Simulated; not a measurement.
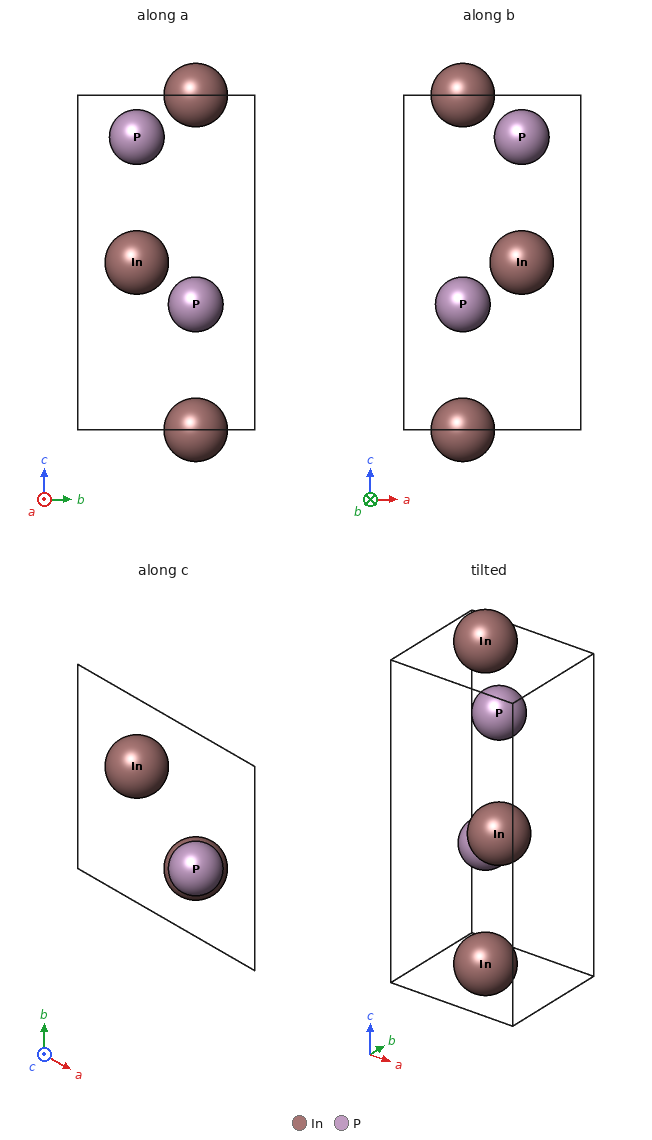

The image is a spheres-only drawing of a crystal, viewed along the a axis, along the b axis, along the c axis and slightly off an axis. Lines trace the edges of the conventional unit cell.

Lattice parameters: a = 4.1501 Å, b = 4.1501 Å, c = 6.8056 Å, α = 90.000°, β = 90.000°, γ = 120.000°.

Question: Put the structure into a CIF in P1 with every atom of the cell.

Answer:
```cif
data_structure
_symmetry_space_group_name_H-M 'P 1'
_symmetry_Int_Tables_number 1
_cell_length_a 4.1501
_cell_length_b 4.1501
_cell_length_c 6.8056
_cell_angle_alpha 90.000
_cell_angle_beta 90.000
_cell_angle_gamma 120.000
_cell_volume 101.51
loop_
_atom_site_label
_atom_site_type_symbol
_atom_site_fract_x
_atom_site_fract_y
_atom_site_fract_z
_atom_site_occupancy
In1 In 0.3333 0.6667 0.0001 1
In2 In 0.6667 0.3333 0.5001 1
P1 P 0.3333 0.6667 0.3749 1
P2 P 0.6667 0.3333 0.8749 1
```

Starting structure: a structure type filled with these elements by a generator (whether the compound takes this form wasn't checked). It is drawn as it came out of a relaxation with the program, DFT, PBEsol, plane waves, PAW.

Cost: the PBEsol relaxation behind this (4 atoms in its input) took 10 s of wall time on 2 threads of Arm Neoverse V1, with a peak memory of 0.35 GiB. The command was `dft run input.yaml --threads 2 --pin off --max-ram 2211MiB --backend cpu --events-out ev --progress --plain --runs-dir out`. The host was shared, and the program was a development build.
